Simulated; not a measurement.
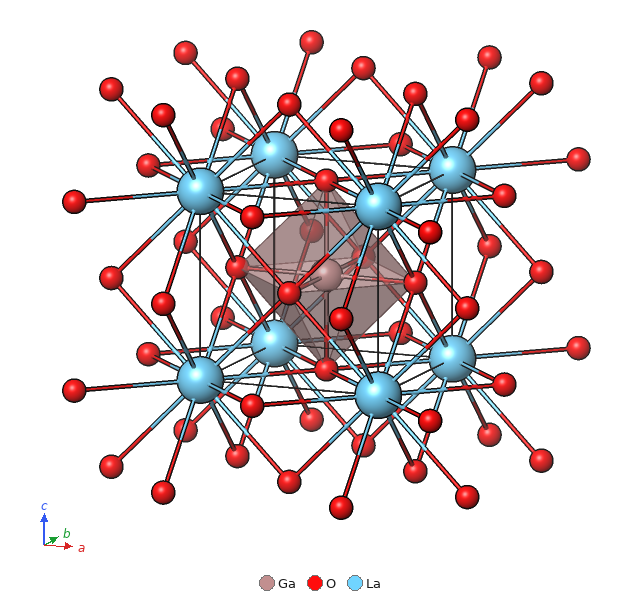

Shown here is a polyhedral view of the crystal, taken slightly off an axis. The conventional unit cell is drawn as a box. Some atoms of the next cells are drawn as well. Cell: a = 3.96 Å, b = 3.96 Å, c = 3.96 Å, α = 90.00°, β = 90.00°, γ = 90.00°.

The structure is a generated cell, made by putting these elements into a known structure type (the compound may or may not exist in this form); no relaxation was done. It was the input of a calculation with the program.

### Summary of the structure:

Chemical formula LaGaO$_{3}$. It belongs to space group Pm-3m (No. 221) and has a primitive cubic lattice. The prototype is cubic perovskite. Atoms per cell: 5 (1 La, 1 Ga, 3 O). The polyhedra are GaO6 octahedra; they share corners. About every Ga there are six O in an octahedral arrangement at about 2.0 Å. Around each O lie four La and two Ga in a distorted octahedral arrangement (about 2.8 Å to La, 2.0 Å to Ga). The neighbours of La are twelve O in a cuboctahedral arrangement at about 2.8 Å.

The calculation used an electronic-structure code, DFT, PAW plane waves, PBE, with E_cut = 420 eV, k-points on a 7×7×7 grid, Gaussian smearing of 0.23 eV, no spin polarisation.

### What is the electronic character?

An insulator at this level, with a gap of 3.18 eV on the k-mesh.

### How charged are the atoms, by the Bader scheme?

La +2.11 e; Ga +1.92 e; O -1.34 e.

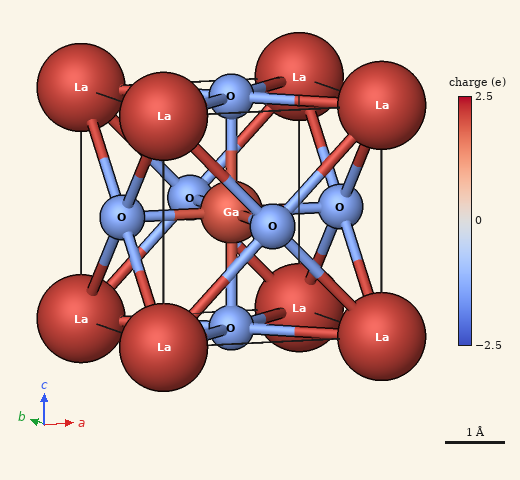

The atoms coloured by those charges. The run's cell of 5 atoms is drawn.

### Is the structure relaxed at this level of theory?

No. All forces vanish to within 0.01 eV/Å. The pressure is -5.3 GPa, so the cell would contract.

Run time: the run behind this (5 atoms in its input) took 43 s on one thread (processor not recorded). The program was a development build.
